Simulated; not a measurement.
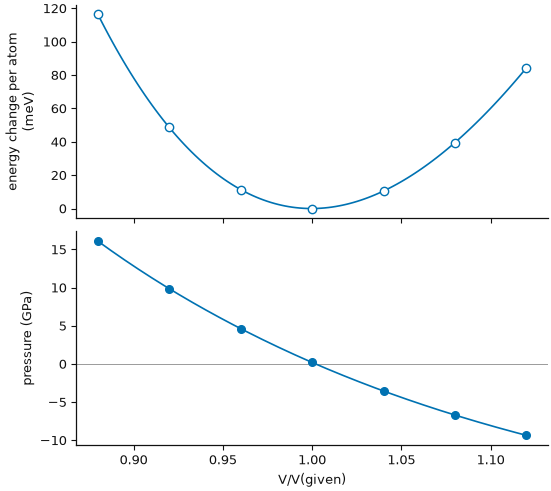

Caption: Energy change per atom and pressure against V/V(given) for Zr, space group Fm-3m (No. 225).

V(given) is 21.56 Å³/atom.

A third-order Birch–Murnaghan fit gives V0 = 21.55 Å³/atom, B0 = 101 GPa and B′ = 3.2. The energy change per atom is 116 meV at V/V(given) 0.88 and 84 meV at 1.12; the lowest computed point is at V/V(given) 1.00 (0 meV). The pressure falls from 16.09 GPa at V/V(given) 0.88 to −9.35 GPa at 1.12, and changes sign near 1.00.

Computed with an electronic-structure code: plane-wave DFT, scalar-relativistic PAW made under PBE with cores redone for the functional, no dispersion; the given relaxed cell is scaled uniformly, energy at zero smearing counts from the unscaled cell, pressure at the given Fermi-Dirac smearing is positive in compression. Level: LDA, no spin polarisation.

wave cutoff 420 eV; smearing width 0.1 eV; k mesh 14×14×14.

Cell as given: a = 3.124 Å, b = 3.124 Å, c = 3.124 Å, α = 60.00°, β = 60.00°, γ = 60.00°; 1 atom.

Cost: 7 timed runs behind this took 0.84 to 1.1 s of wall time each (median 0.86 s), on 2 threads of Arm Neoverse V1. The hosts were shared with other jobs. The program was a development build.
